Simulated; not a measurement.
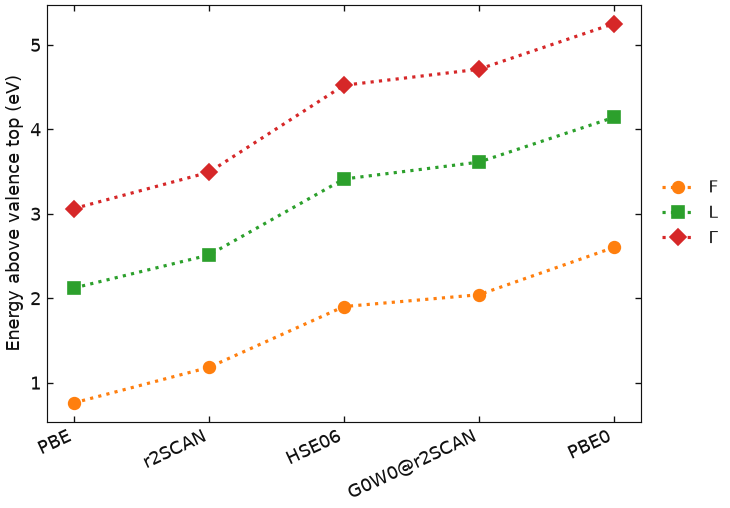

Lowest conduction level at each named k point, counted from the valence-band top at Γ, by several methods on one cell of ScAlN$_{2}$ (ordered alloy on rocksalt lattice), space group R-3m, 4 atoms in the primitive cell, relaxed with r2SCAN; a = 3.037 Å, c = 14.746 Å (hexagonal axes). All runs are without spin-orbit coupling and carry no moments. In reduced coordinates of the cell that was run, F is (0.5, 0.5, 0) and L is (0.5, 0, 0). The cell is at 4 GPa in PBE.

```
     method  program  F (eV)  L (eV)  Γ (eV)
        PBE  unnamed    0.76    2.12    3.06
     r2SCAN  unnamed    1.18    2.51    3.49
      HSE06  unnamed    1.90    3.41    4.52
G0W0@r2SCAN  unnamed    2.04    3.61    4.71
       PBE0  unnamed    2.60    4.14    5.25
```

One method is left out: G0W0@PBE. Predict its row. It was run as: PBE, built-in PAW set, 6×6×6 k mesh, 420 eV cutoff, fixed occupations, G0W0 with empty bands 147, screening cutoff 140 eV and frequency treatment contour deformation.

Answer. It starts from PBE, whose row gives 0.76 eV at F. G0W0@PBE gives 1.91 eV at F, 3.47 eV at L and 4.57 eV at Γ, which is +1.15 eV from PBE at F.

Does G0W0@PBE shift these levels rigidly from PBE?

Answer. The shifts are +1.15 eV at F, +1.35 eV at L and +1.51 eV at Γ: a spread of 0.36 eV on a mean of 1.34 eV, so one shift describes them only roughly.

How do the methods rank at F?

Answer. From low to high: PBE 0.76, r2SCAN 1.18, HSE06 1.90, G0W0@PBE 1.91, G0W0@r2SCAN 2.04, PBE0 2.60 eV. Too close to rank are HSE06 against G0W0@PBE.

Settings. PBE: built-in PAW set, 10×10×10 k mesh, 420 eV cutoff, Fermi-Dirac smearing of 0.02 eV. r2SCAN: built-in PAW set, 10×10×10 k mesh, 500 eV cutoff, fixed occupations. HSE06: built-in PAW set, 6×6×6 k mesh, 420 eV cutoff, fixed occupations. G0W0@r2SCAN: r2SCAN, built-in PAW set, 6×6×6 k mesh, 500 eV cutoff, fixed occupations, G0W0 with empty bands 147, screening cutoff 140 eV and frequency treatment contour deformation. PBE0: built-in PAW set, 6×6×6 k mesh, 420 eV cutoff, fixed occupations.

These are six of the 8 methods that were run on this cell. The cell was built by a generator and needn't be a form met in nature. r2SCAN, HSE06, G0W0@r2SCAN and PBE0: the PAW data sets were made with another functional. LDA, GGA and most meta-GGA functionals understate gaps. HSE06 and PBE0: the k mesh is thin for exact exchange. G0W0@PBE and G0W0@r2SCAN: the k mesh is thin for GW. The GW values are at finite bands, cutoffs and mesh, short of the basis limit.

Run times: 6 timed runs behind this (inputs of 4 atoms) took 2.6 s to 12 min of wall time each (median 91 s), on 2 threads of Arm Neoverse V2 or Intel Xeon at 2.5 GHz (Skylake/Cascade Lake). Among them: PBE band structure, 2.6 s; r2SCAN single point, 5.5 s; HSE06 single point, 88 s; PBE0 single point, 94 s. Launch command of the longest: `dft run input.yaml --threads 2 --pin off --max-ram 3686MiB --backend cpu --events-out ev --progress --plain --runs-dir out`. Each time covers all that its run computed. The hosts were shared, so the times are rough. The program was a development build.
